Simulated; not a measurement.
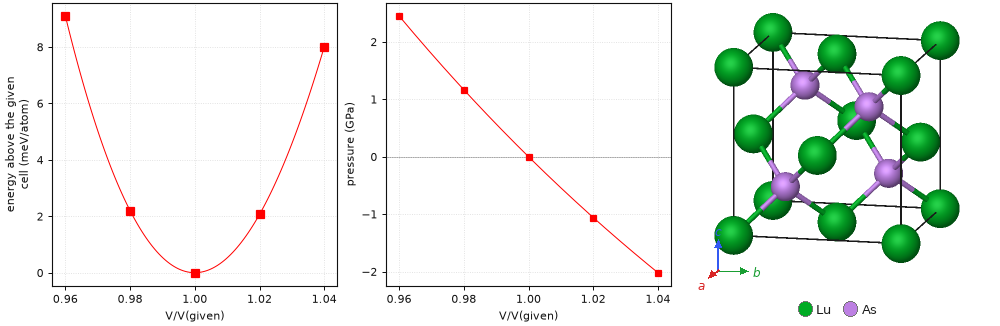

How it was computed, with an electronic-structure code: plane-wave density functional theory, PAW datasets, Gaussian smearing 0.05 eV: equation of state, the given cell scaled in volume with shape and atoms relaxed at each volume (as far as symmetry leaves them free); third-order Birch-Murnaghan fit. Level: PBEsol, no spin polarisation.

- PAW set: soft_2
- wave cutoff: 420 eV
- k mesh: 8×8×8

Cell as given: a = 4.429 Å, b = 4.429 Å, c = 4.429 Å, α = 60.00°, β = 60.00°, γ = 60.00°; 2 atoms.

Figure. Energy above the given cell and pressure against V/V(given) for LuAs, space group F-43m (No. 216) (cell built by us, not taken from a database). The conventional cell is drawn beside the plot.

V(given) is 30.72 Å³/atom.

A third-order Birch–Murnaghan fit gives V0 = 30.72 Å³/atom, B0 = 55.6 GPa and B′ = 3.8. The energy above the given cell is 9.10 meV/atom at V/V(given) 0.96 and 8.00 meV/atom at 1.04; the lowest computed point is at V/V(given) 1.00 (0.00 meV/atom), and no other minimum shows among the points. The pressure falls from 2.451 GPa at V/V(given) 0.96 to −2.020 GPa at 1.04, and changes sign near 1.00.

Cost: 5 of the runs behind this (PBEsol single point; inputs of 2 atoms) took 2.1 to 12 s of wall time each (median 2.6 s), on 4 threads (processor not recorded). The program was a development build.
